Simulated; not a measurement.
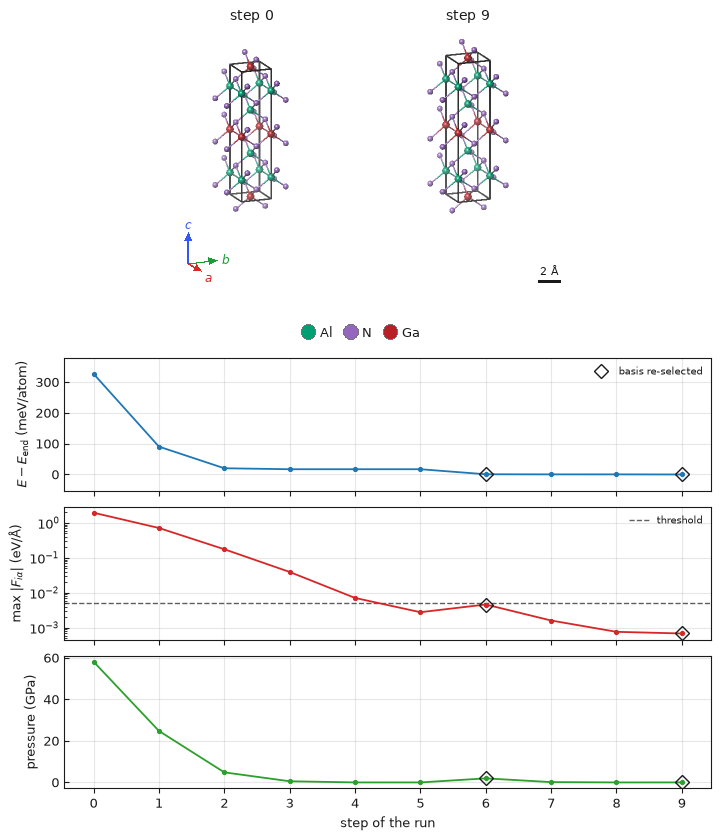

First and last geometry of a relaxation of crystalline Al2GaN3 (a generated structure, set up in I-4m2), with the history of the run. A ball-and-stick model of the conventional cell (2 times the calculation's cell), seen slightly off an axis. Lengths and directions refer to the drawn axes.

Computed with DFT, PBE, plane waves, PAW.

Input file:
```yaml
crystal:
  lattice:
    - [-1.4702109602, 1.4702109602, 6.2375768383]
    - [1.4702109602, -1.4702109602, 6.2375768383]
    - [1.4702109602, 1.4702109602, -6.2375768383]
  atoms:
    - { symbol: Al, position: [0.8333333333, 0.8333333333, 0.0] }
    - { symbol: "N", position: [0.25, 0.75, 0.5] }
    - { symbol: Al, position: [0.1666666667, 0.1666666667, 0.0] }
    - { symbol: "N", position: [0.5833333333, 0.0833333333, 0.5] }
    - { symbol: Ga, position: [0.5, 0.5, 0.0] }
    - { symbol: "N", position: [0.9166666667, 0.4166666667, 0.5] }
kpoints:
  mp_grid: { grid: [10, 10, 10] }
hamiltonian:
  xc: pbe
scf:
  occupations: { method: fermi_dirac, width: 0.02 }
relax:
  f_tol: 0.005
  cell: {}
output:
  write_density: true
  write_potential: true
  elf: true
  volumetric_format: npy
```

Launched with:
```bash
dft run input.yaml --threads 4 --pin off --max-ram 6451MiB --backend cpu --events-out ev --progress --plain --runs-dir out
```

Did the run converge, and what did it change?

Answer. It converged. The largest moves relative to the cell, 0.064 Å, are those of N4 and N6. N6 goes along −c. Largest moves by element: N 0.064 Å, Al 0.025 Å. Ga stays in place. The drawn cell changes as follows: a = b 2.940 → 3.151 Å (+7.2 %), c 12.475 → 13.321 Å (+6.8 %); the volume changes by +22.6 %. Near-neighbour distances that change, for instance: Ga5–N6 1.801 → 1.965 Å, Al1–N2 1.801 → 1.913 Å. Among the angles between lasting bonds that change: N4–Ga5–N4 109.5° → 106.6°, Ga5–N4–Ga5 109.5° → 106.6°, N4–Al3–N4 109.5° → 111.5°. The space group stays I-4m2 (No. 119). After 7 accepted moves (9 points after the start) the energy has fallen by 327 meV per atom. The largest force component goes from 2 to 0.00069 eV/Å. Pressure: 58.16 GPa at the start and 0.01 GPa at the end. The SCF was repeated twice at an unchanged geometry on a basis and grid sized afresh for the cell, which shifted the energy by 16.4 meV per atom at most. The run took 41 s on 4 threads of Arm Neoverse V2, on a shared host, peak memory 0.54 GiB.

| step | E − E(0), meV/atom | largest force component, eV/Å | pressure, GPa | volume, Å³/atom | note |
| --- | --- | --- | --- | --- | --- |
| 0 | 0.00 | 1.9637 | 58.16 | 8.988 |  |
| 1 | -236.45 | 0.7187 | 24.79 | 9.881 |  |
| 2 | -306.78 | 0.1771 | 4.85 | 10.669 |  |
| 3 | -309.93 | 0.0397 | 0.56 | 10.880 |  |
| 4 | -309.91 | 0.0072 | 0.01 | 10.909 |  |
| 5 | -309.91 | 0.0028 | 0.01 | 10.909 |  |
| 6 | -326.29 | 0.0046 | 1.97 | 10.909 | same geometry, new basis |
| 7 | -326.64 | 0.0016 | 0.16 | 11.012 |  |
| 8 | -326.61 | 0.0008 | 0.00 | 11.021 |  |
| 9 | -326.99 | 0.0007 | 0.01 | 11.021 | same geometry, new basis |
